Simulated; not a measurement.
System: Th₂N₃, space group P-3m1 (No. 164), 5 atoms in the cell, La2O3 type.

```cif
data_structure
_symmetry_space_group_name_H-M 'P 1'
_symmetry_Int_Tables_number 1
_cell_length_a 3.9154
_cell_length_b 3.9154
_cell_length_c 6.1444
_cell_angle_alpha 90.000
_cell_angle_beta 90.000
_cell_angle_gamma 120.000
_cell_volume 81.58
loop_
_atom_site_label
_atom_site_type_symbol
_atom_site_fract_x
_atom_site_fract_y
_atom_site_fract_z
_atom_site_occupancy
Th1 Th 0.33333 0.66667 0.24913 1
Th2 Th 0.66667 0.33333 0.75087 1
N1 N 0.00000 0.00000 0.00000 1
N2 N 0.33333 0.66667 0.64157 1
N3 N 0.66667 0.33333 0.35843 1
```

Level of theory: DFT PBE, scalar-relativistic, plane waves, PAW, no spin polarisation, 8×8×6 k mesh, Gaussian smearing of 0.05 eV.

What Bader charges does it give?

The Bader charges are Th +2.33 e and N from −1.59 to −1.53 e. Electrons move from Th to N, 4.7 e a cell. Th has the largest basins, 19.0 Å³ on average, and N the smallest, 14.5 Å³.

Spin-orbit coupling is left out, which matters for Th.

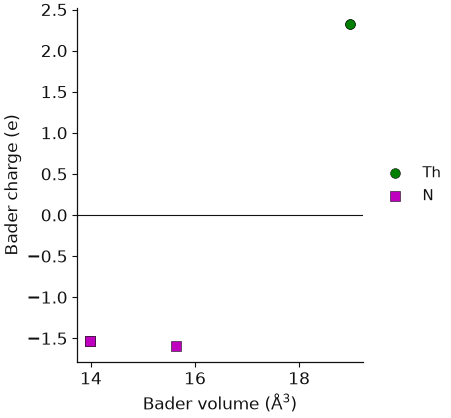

Bader charges of the atoms (positive: electrons lost), against the volumes of their basins.

Cost: the PBE single point behind this (5 atoms in its input) took 15 s (wall time) on 4 threads of Arm Neoverse V2, with a peak memory of 0.54 GiB. The command was `dft run input.yaml --threads 4 --pin off --max-ram 8192MiB --backend cpu --events-out ev --progress --plain --runs-dir out`. The host was shared, so the time is rough. The program was a development build.
